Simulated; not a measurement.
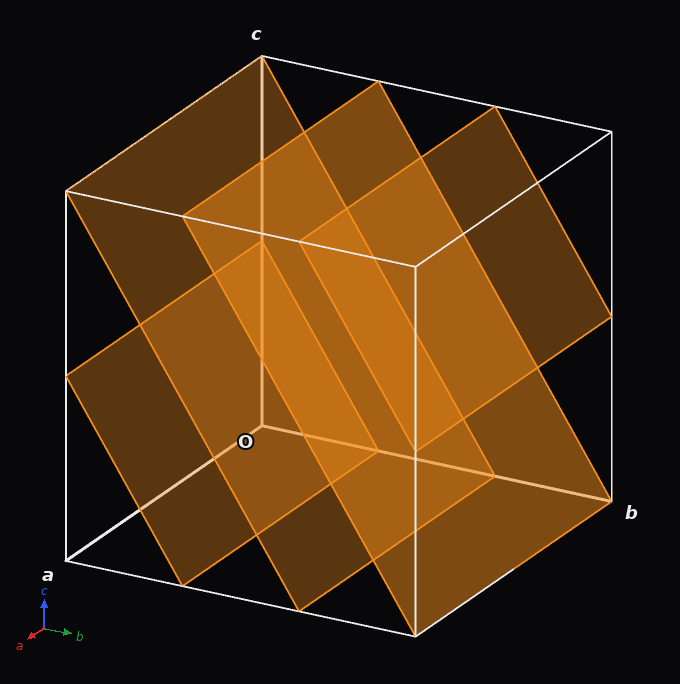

For Cs, the end point of a relaxation with DFT, revPBE, plane waves (420 eV) with PAW, scalar-relativistic; the starting structure was generated, so it need not be a known form of this composition: every member of one family of equally spaced planes, hx + ky + lz = a whole number, that cuts the unit cell is shaded (one member passes through the origin O, touching the cell only at an edge or corner). All values are computed from the atomic coordinates in the standard setting (tolerance 0.002 Å).

a = 11.819 Å, b = 11.819 Å, c = 11.819 Å, α = 90.00°, β = 90.00°, γ = 90.00°.

Which (hkl) family is drawn?

(0 3 2); the opposite sign names the same planes. The member next to the origin meets the axes a never, b at 1/3, c at 1/2.

What is the spacing?

d = 3.278 Å.

Run time: the revPBE relaxation behind this (2 atoms in its input) took 5 s (wall time) on 2 threads (processor not recorded). The program was a development build.
